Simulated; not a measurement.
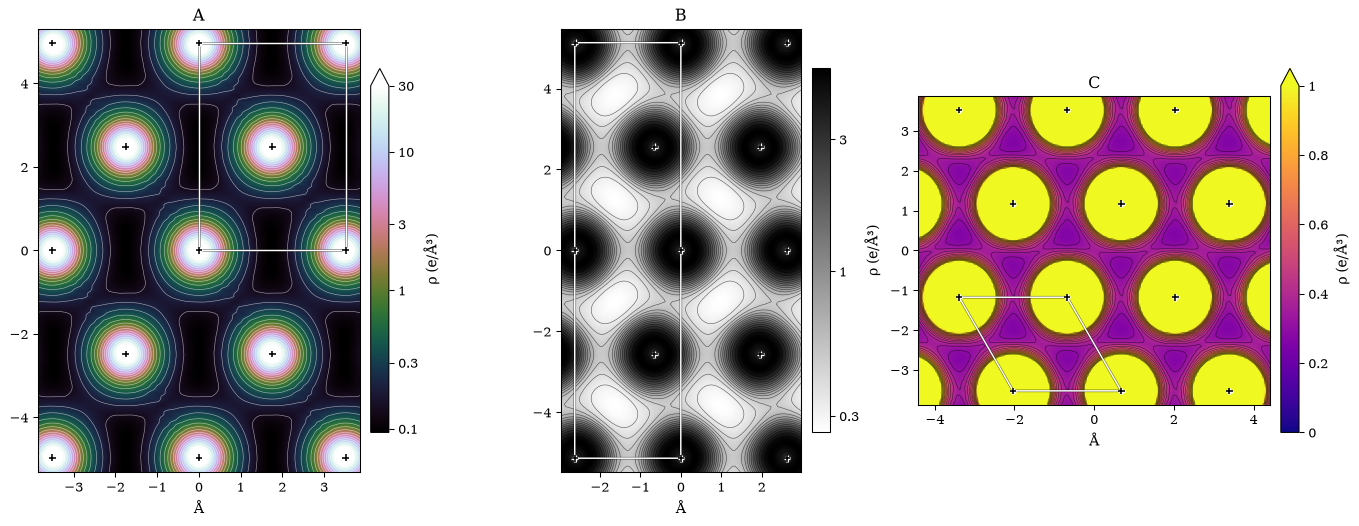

The valence charge density (pseudo) of 3 systems, each on a plane through atoms (crosses mark nuclei in the plane).

The calculation used an electronic-structure code, DFT, PBE, plane waves (420 eV) with PAW, scalar-relativistic.

System 1: Ge, the (101̄) plane of the conventional cell. Space group Im-3m; set up as Ge, bcc; a generated structure, not necessarily the stable one; changed on purpose from its base cell (volume × 1.12); computed pressure about −6 GPa in this cell.

```
CELL_PARAMETERS angstrom
3.51176 0.00000 0.00000
0.00000 3.51176 0.00000
0.00000 0.00000 3.51176
ATOMIC_POSITIONS crystal
Ge 0.00000 0.00000 0.00000
Ge 0.50000 0.50000 0.50000
```

System 2: W, the (011̄) plane of the conventional cell. Space group Fddd; set up as W, beta-Sn type; a generated structure, not necessarily the stable one; changed on purpose from its base cell (volume × 0.92); computed pressure about 28 GPa in this cell.

```yaml
crystal:
  lattice:
    - [-0.00018, -0.00018, -2.62060]
    - [3.70793, -3.70793, 0.00000]
    - [-6.24026, -6.24026, -0.00065]
  atoms:
    - { symbol: W, position: [0.75000, 0.75000, 0.75000] }
    - { symbol: W, position: [0.25000, 0.25000, 0.75000] }
    - { symbol: W, position: [0.75000, 0.25000, 0.25000] }
    - { symbol: W, position: [0.25000, 0.75000, 0.25000] }
    - { symbol: W, position: [0.50000, 0.50006, 0.50000] }
    - { symbol: W, position: [0.00000, 0.00006, 0.50000] }
    - { symbol: W, position: [0.50000, 0.00006, 0.00000] }
    - { symbol: W, position: [0.00000, 0.50006, 0.00000] }
```

System 3: Rh, the (001) plane of the conventional cell. Space group P6₃/mmc; set up as Rh, dhcp; a generated structure, not necessarily the stable one; a base cell at its own volume; computed without spin polarisation.

```yaml
crystal:
  lattice:
    - [2.71253, 0.00000, 0.00000]
    - [-1.35626, 2.34912, 0.00000]
    - [0.00000, 0.00000, 8.84660]
  atoms:
    - { symbol: Rh, position: [0.00000, 0.00000, 0.00000] }
    - { symbol: Rh, position: [0.00000, 0.00000, 0.50000] }
    - { symbol: Rh, position: [0.33333, 0.66667, 0.25000] }
    - { symbol: Rh, position: [0.66667, 0.33333, 0.75000] }
```

Question: Match each panel to its system.

Answer: Panel A is system 1, Ge: the plane holds Ge. Ge–Ge (3.04 Å): ρ at the midpoint is about 0.17 e/Å³. Panel B is system 2, W: the plane holds W. W–W (2.62 Å): the density is about 0.5 e/Å³ at the midpoint. Panel C is system 3, Rh: the plane holds Rh. Rh–Rh (2.71 Å): ρ at the midpoint is about 0.35 e/Å³.

Cost: 3 timed runs behind this (PBE equation of state) took 4.2 to 27 s of wall time each, on one thread of Intel Xeon Platinum 8259CL (Skylake/Cascade Lake). Launch command: `dft run input.yaml --threads 1 --pin off --max-ram 3584MiB --backend cpu --events-out ev --progress --plain --runs-dir out`. The hosts were shared, so the times are rough. The program was a development build.
